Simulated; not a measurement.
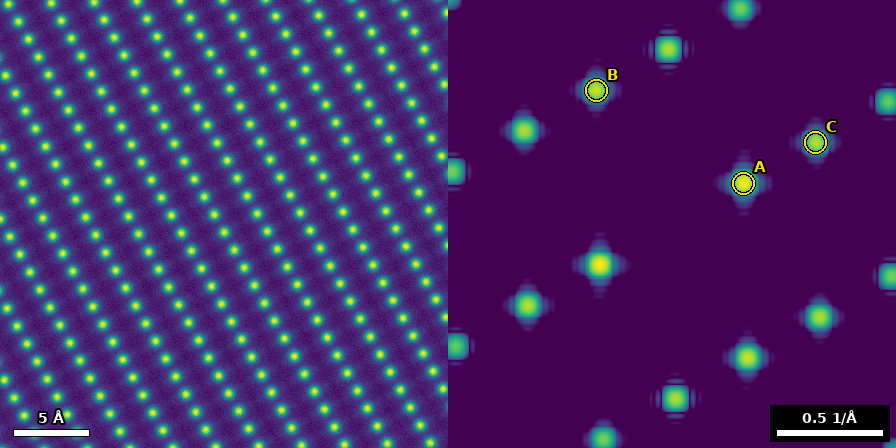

Dark-field STEM-like image of B$_{2}$Ru (I4/mmm, No. 139) along [101]. Simulation: incoherent imaging, intensity Z^1.7 per atom, probe width 0.53 Å, thin sample. The probe carries 25 % of its weight in a tail 2.5 times as wide. The display is stretched by a gamma of 0.65; percentages refer to the linear signal. Shot noise was added. Atomic positions: coordinates from a relaxation with the program, DFT PBEsol, scalar-relativistic, plane waves, PAW; the starting structure was generated, so it need not be a known form of this composition.

The right panel is the modulus of the image's Fourier transform on a logarithmic scale.

a = 2.724 Å, b = 2.724 Å, c = 6.812 Å, α = 90.00°, β = 90.00°, γ = 90.00°

Index the marked spots and give their plane spacings (the zone axis points at the viewer; indices equivalent by symmetry, or all signs reversed, are as good).

A: (-1 0 1), d = 2.53 Å; B: (0 -2 0), d = 1.36 Å; C: (-2 0 2), d = 1.26 Å. A and B enclose 90°, and every spot obeys the zone law hu + kv + lw = 0 for [101].

The PBEsol cell relaxation behind this (3 atoms in its input) needed 27 s of wall time on 4 threads of Arm Neoverse N1, with a peak memory of 0.44 GiB. Launch command: `dft run input.yaml --threads 4 --pin off --max-ram 4096MiB --backend cpu --events-out ev --progress --plain --runs-dir out`. The host was shared, and the program was a development build.
